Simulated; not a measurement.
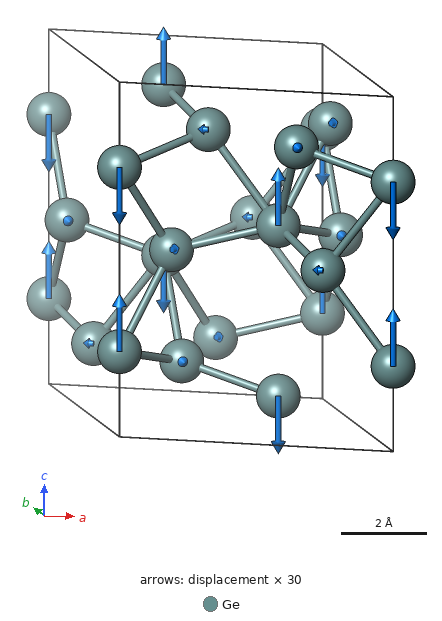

A relaxation of crystalline Ge (a generated structure, set up in R32). The starting structure is drawn; blue arrows show the displacements (the part carried along by the change of the cell is left out), 30 times their true length.

The picture is a ball-and-stick view of the conventional cell (3 times the calculation's cell), seen slightly off an axis. Lengths and directions refer to the drawn axes.

These are results of an electronic-structure code, DFT PBE, scalar-relativistic, plane waves, PAW, not measurements. (plane-wave cutoff 420 eV; k-point mesh 12 × 12 × 12; occupations gaussian; smearing width 0.1 eV; no spin polarisation; cell and atoms relaxed; force threshold 0.01 eV/Å; at most 80 steps)

What did the optimiser do to the structure, and how much energy did it gain?

Answer. The largest moves relative to the cell, 0.047 Å, are those of Ge atoms. The drawn cell changes as follows: a = b 6.747 → 6.732 Å (−0.2 %), c 8.589 → 8.664 Å (+0.9 %); the volume changes by +0.4 %. Among the contacts that change: Ge–Ge 2.821 → 2.803 Å. The space group stays R32 (No. 155). Over 3 accepted moves (5 points after the start) the energy falls by 0.5 meV per atom. Largest force component: 0.059 eV/Å at the start, 0.00095 eV/Å at the end. Pressure: 0.00 GPa at the start and −0.01 GPa at the end. The line search rejected the trial step at point 3 of the run, counted from 0. At 1 point the geometry stayed and the basis and grid were re-selected for the new cell (energy shift of less than 0.05 meV per atom at most each time).

The PBE cell relaxation behind this (5 atoms in its input) took 10 min on one thread of Arm Neoverse V1, with a peak memory of 0.9 GiB. The command was `dft run input.yaml --threads 1 --pin off --max-ram 2560MiB --backend cpu --events-out ev --progress --plain --runs-dir out`. The host was shared, and the program was a development build.
